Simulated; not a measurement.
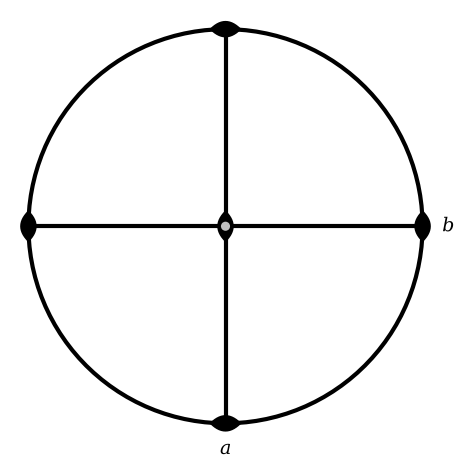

Stereographic projection: heavy lines are mirror planes (a heavy rim: a mirror in the plane of the page); lens, triangle, square and hexagon are 2-, 3-, 4- and 6-fold axes, a lens in an open square is −4, a triangle in an open hexagon −6; thin dashed diameters join the ends of axes that lie in the page; a small open circle marks inversion. The c axis points at the viewer. Computed from the symmetry operations of a computed or model structure of composition HfN, which need not be its known form.

Identify the point group and its elements.

mmm (D2h), order 8, orthorhombic system: three twofold axes, three mirror planes, an inversion centre.

Can such a crystal be piezoelectric, pyroelectric or chiral?

It is centrosymmetric, so neither piezoelectric nor pyroelectric; it is not chiral.

Timing: the PBEsol cell relaxation behind this (4 atoms in its input) needed 2.7 min on 4 threads (processor not recorded). The program was a development build.
